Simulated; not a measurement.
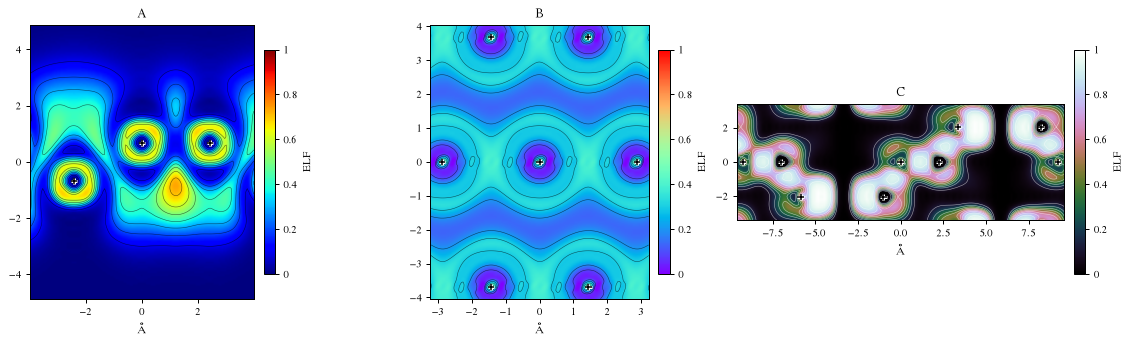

The electron localisation function of 3 systems, each on a plane through atoms (crosses mark nuclei in the plane).

Level of theory: DFT PBE, scalar-relativistic, plane waves, PAW.

System 1: Ti, the (110) plane of the calculation cell, a cut from vacuum to vacuum. A structure generated by program, which may or may not match a known phase; computed without spin polarisation.

```
Ti
1.0
     4.19940    0.00000    0.00000
    -2.09970    3.63678    0.00000
     0.00000    0.00000   26.49646
Ti
3
Cartesian
  0.0000 2.4245 8.0266
  2.0997 1.2122 8.0266
  0.0000 0.0000 6.6829
```

System 2: Ga, the (101) plane of the standardised cell. Space group Cmmm; a structure generated by program, which may or may not match a known phase; computed without spin polarisation.

```
CELL_PARAMETERS angstrom
2.87292 0.00000 0.00000
-1.43646 2.48076 0.00000
0.00000 0.00000 2.72278
ATOMIC_POSITIONS crystal
Ga 0.00000 0.00000 0.00000
```

System 3: SiP, the (110) plane of the conventional cell. Space group P6₃mc; a structure generated by program, which may or may not match a known phase.

```yaml
crystal:
  lattice:
    - [3.53857, 0.00000, 0.00000]
    - [-1.76928, 3.06449, 0.00000]
    - [0.00000, 0.00000, 18.49023]
  atoms:
    - { symbol: Si, position: [0.00000, 0.00000, 0.03041] }
    - { symbol: Si, position: [0.33333, 0.66667, 0.21362] }
    - { symbol: Si, position: [0.00000, 0.00000, 0.53041] }
    - { symbol: Si, position: [0.66667, 0.33333, 0.71362] }
    - { symbol: P, position: [0.00000, 0.00000, 0.15263] }
    - { symbol: P, position: [0.33333, 0.66667, 0.47647] }
    - { symbol: P, position: [0.00000, 0.00000, 0.65263] }
    - { symbol: P, position: [0.66667, 0.33333, 0.97647] }
```

### Which map belongs to which system?

Panel A is system 1, Ti: the plane holds Ti. Ti–Ti (2.42 Å): the ELF is about 0.10 at the midpoint (no localised pair shows between them). Panel B is system 2, Ga: the plane holds Ga. Ga–Ga (2.87 Å): the ELF is about 0.35 at the midpoint (no localised pair shows between them). Panel C is system 3, SiP: the plane holds Si and P. Si–P (2.26 Å): the ELF peaks at about 0.95 between the atoms (a covalent bond).

Wall-clock times: PBE single point, 1.9 min; PBE cell relaxation (2 runs, 3 to 8 atoms), 2.7 to 5.4 min each. They ran on one thread of Intel Xeon at 2.5 GHz (Skylake/Cascade Lake). Launch command: `dft run input.yaml --threads 1 --pin off --max-ram 2560MiB --backend cpu --events-out ev --progress --plain --runs-dir out`. The times give a sense of scale, and aren't a controlled comparison. The hosts were shared with other jobs. The program was a development build.
